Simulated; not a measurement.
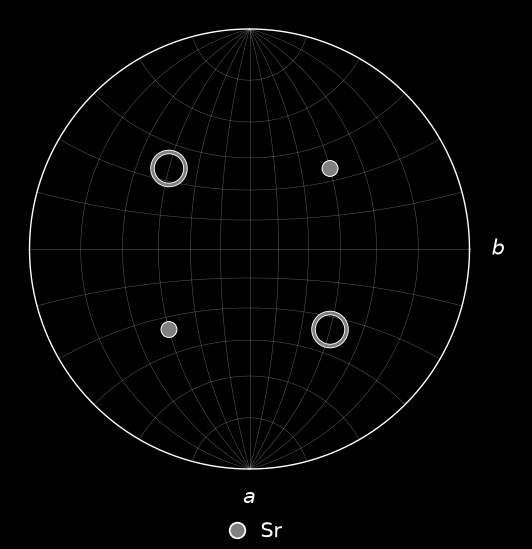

For SrBr2, the input geometry of an electronic-structure calculation (not necessarily at equilibrium); the starting structure was generated, so it need not be a known form of this composition: directions from one bromine atom at (1/4, 3/4, 3/4) to its bonded neighbours, in stereographic projection down c (filled: above the plane of the page or in it, open: below). The drawing is computed from the coordinates (standard cell, symmetry found to 0.002 Å).

Neighbours are counted up to 3.84 Å for Sr.

```cif
data_structure
_symmetry_space_group_name_H-M 'P 1'
_symmetry_Int_Tables_number 1
_cell_length_a 7.4051
_cell_length_b 7.4051
_cell_length_c 7.4051
_cell_angle_alpha 90.000
_cell_angle_beta 90.000
_cell_angle_gamma 90.000
_cell_volume 406.07
loop_
_atom_site_label
_atom_site_type_symbol
_atom_site_fract_x
_atom_site_fract_y
_atom_site_fract_z
_atom_site_occupancy
Sr1 Sr 0.00000 0.00000 0.00000 1
Br1 Br 0.25000 0.75000 0.75000 1
Br2 Br 0.25000 0.25000 0.75000 1
Sr2 Sr 0.00000 0.50000 0.50000 1
Br3 Br 0.25000 0.25000 0.25000 1
Br4 Br 0.25000 0.75000 0.25000 1
Sr3 Sr 0.50000 0.00000 0.50000 1
Br5 Br 0.75000 0.75000 0.25000 1
Br6 Br 0.75000 0.25000 0.25000 1
Sr4 Sr 0.50000 0.50000 0.00000 1
Br7 Br 0.75000 0.25000 0.75000 1
Br8 Br 0.75000 0.75000 0.75000 1
```

### How many neighbours are there, and at what angles?

4: 4 Sr at 3.21 Å. Angles between bonds: 109° (6×).

### What is the site's symmetry in the crystal?

Point group -43m (Td), order 24: three −4 axes, four threefold axes, six mirror planes. In Fm-3m, No. 225 this is Wyckoff position 8c.

Cost: the PBE single point behind this (3 atoms in its input) took 0.47 s on 4 threads (processor not recorded). The command was `dft run input.yaml --threads 4 --pin off --max-ram 3686MiB --backend cpu --events-out ev --progress --plain --runs-dir out`. The program was a development build.
